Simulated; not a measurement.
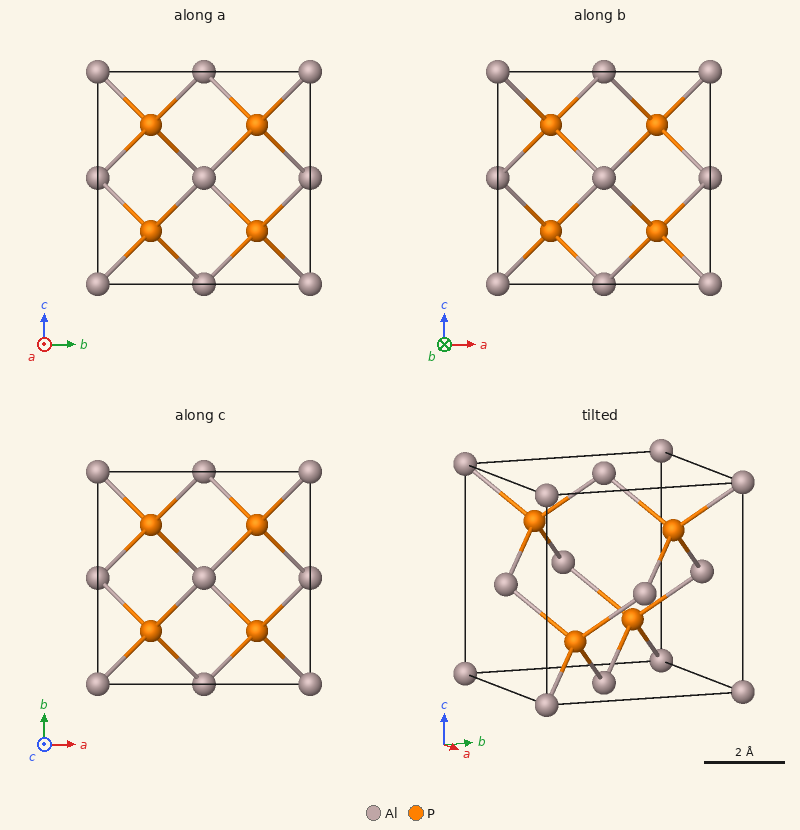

This ball-and-stick model is shown along the a axis, along the b axis, along the c axis and slightly off an axis. The frame is the conventional unit cell; atoms at its boundary are shown with their periodic copies.

Lattice parameters: a = 5.365 Å, b = 5.365 Å, c = 5.365 Å, α = 90.00°, β = 90.00°, γ = 90.00°.

Reconstruct the structure as a table of Wyckoff sites.

Answer. Space group F-43m (No. 216).
```tsv
atom	site	x	y	z
Al	4a	0.0000	0.0000	0.0000
P	4d	0.2500	0.2500	0.7500
```

Origin of the cell: a structure type filled with these elements by a generator (whether the compound takes this form wasn't checked). The atoms were relaxed in a fixed cell with DFT r2SCAN+D3(BJ), scalar-relativistic, plane waves, PAW.

At this level of theory the cell isn't at rest (compressed, at 5 GPa), so its distances can differ from those at equilibrium, the more so the softer the solid.

Cost: the r2SCAN+D3(BJ) elastic-constant run behind this (2 atoms in its input) took 3.8 min (wall time) on one thread of Arm Neoverse N1, with a peak memory of 0.61 GiB. The host was shared, so the time is rough. The program was a development build.
